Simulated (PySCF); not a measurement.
## Electronic structure of C$_{3}$H$_{3}$N$_{2}$ (SMILES c1cn[n-]c1) (charge −1) in real space

```
atom    x (Å)    y (Å)    z (Å)
   C   0.1852   1.0211   0.0865
   C   1.2288   0.0998  -0.1068
   N   0.7443  -1.1506  -0.2044
   N  -0.5921  -1.0957  -0.0828
   C  -0.9477   0.1892   0.0916
   H   0.2404   2.1046   0.2032
   H   2.3049   0.2866  -0.1793
   H  -2.0003   0.4635   0.2137
```

Geometry: PBE0-D3(BJ)/ma-def2-SVP.

These are results of DFT single point, gas phase, functional PBE0 (PySCF 2.14.0, density-fitted response routines), not measurements.

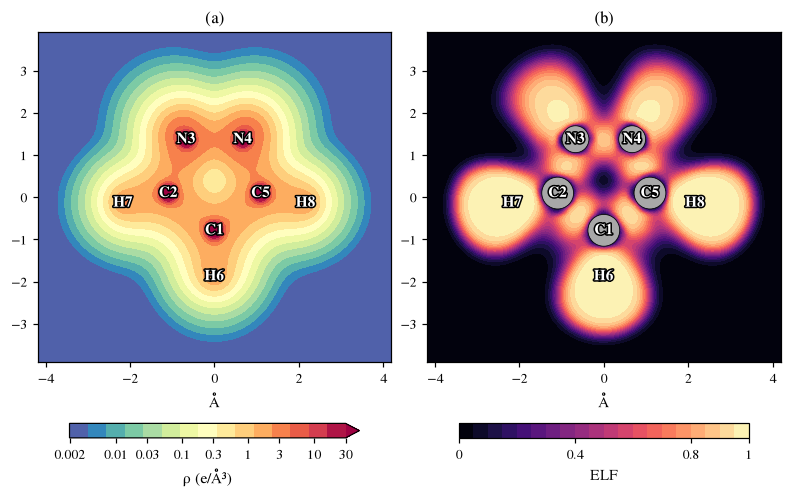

Figure 1. (a) total electron density; (b) ELF on the molecular plane. Grey discs cover the atomic cores in the ELF map.

What do the fields say about this system?

The section cuts through C, N and H sites. N–N (1.34 Å): ρ at the midpoint is about 2.6 e/Å³; the ELF peaks at about 0.90 between the atoms: localised, covalent bonding. C–N (1.34 Å): the density is about 2.5 e/Å³ at the midpoint; the ELF peaks at about 0.90 between the atoms (a covalent bond). C–C (1.41 Å): ρ is about 2 e/Å³ halfway; the ELF peaks at about 0.95 between the atoms, as expected for a covalent bond. C–H (1.09 Å): the density is about 1.9 e/Å³ at the midpoint; the ELF climbs to about 1 towards the hydrogen, as it does in any bond to H (an ordinary covalent bond to hydrogen). The ELF also peaks beside N3 and N4, away from the bonds: lone-pair regions.

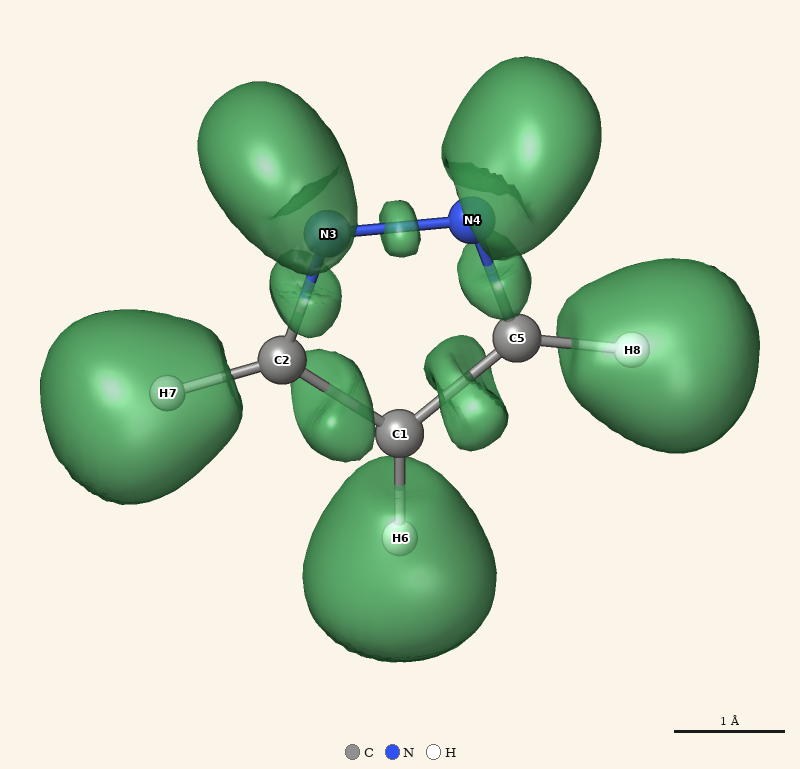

Figure 2. Isosurface of the ELF at 0.8 (green), seen at a tilt. Core shells and regions of very low density are left out.

Identify the bonds, lone pairs and shells in this picture.

The surface consists of two regions between bonded C–C atoms (shared pairs), two regions between bonded C–N atoms (shared pairs), one region between bonded N–N atoms (shared pairs), three regions around hydrogen nuclei and two lobes on N, pointing away from the bonds (lone pairs).

Time and hardware: the PySCF run behind this (8 atoms in its input) took 7.8 s on one thread of Arm Neoverse V1, with a peak memory of 0.58 GiB. The host was shared with other jobs, which can slow a run.
